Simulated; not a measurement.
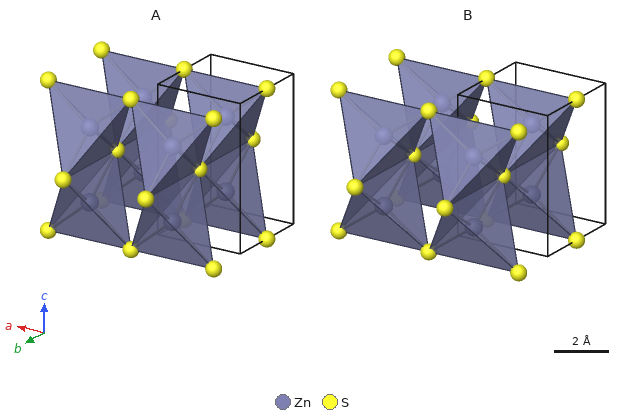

Two geometries of crystalline ZnS (a generated structure, set up in P4_2/mmc) (coarse preliminary run), drawn at one scale. One is the start of a relaxation, the other its converged end. A polyhedral model of the cell of the calculation, repeated 2 × 2 × 1 with one cell outlined, seen from a free direction.

These are results of DFT PBE, scalar-relativistic, plane waves, PAW, not measurements. Settings: plane-wave cutoff 420 eV; k-point mesh 4 × 4 × 4; occupations gaussian; smearing width 0.1 eV; no spin polarisation; cell and atoms relaxed; force threshold 0.04 eV/Å; at most 70 steps.

**Which geometry has the lower energy?**

Structure A is the relaxed one. No atom moves by more than 0.005 Å relative to the cell. The drawn cell changes as follows: a = b 3.998 → 3.677 Å (−8.0 %), c 5.653 → 6.033 Å (+6.7 %); the volume changes by −9.7 %. Some distances before and after: S–Zn 2.448 → 2.378 Å. Bond angles that change, for instance: S–Zn–S 109.5° → 101.3°, Zn–S–Zn 109.5° → 101.3°, Zn–S–Zn 70.5° → 78.7°. The space group stays P4_2/mmc (No. 131). The energy falls by 88.0 meV per atom in 3 accepted moves (4 points after the start). All forces vanish by symmetry, so only the cell relaxes. Pressure: −4.31 GPa at the start and −0.07 GPa at the end. At 1 point the geometry stayed and the basis and grid were re-selected for the new cell (energy shift of 0.6 meV per atom at most each time).

Limits of the set-up: the k-point mesh may be coarse for a cell with partly filled bands.

Run time: the PBE cell relaxation behind this (4 atoms in its input) took 3.8 s on one thread of AMD EPYC 9R45 (Zen 5), with a peak memory of 0.43 GiB. The command was `dft run input.yaml --threads 1 --pin off --max-ram 2048MiB --backend cpu --events-out ev --progress --plain --runs-dir out`. The host was shared, and the program was a development build.
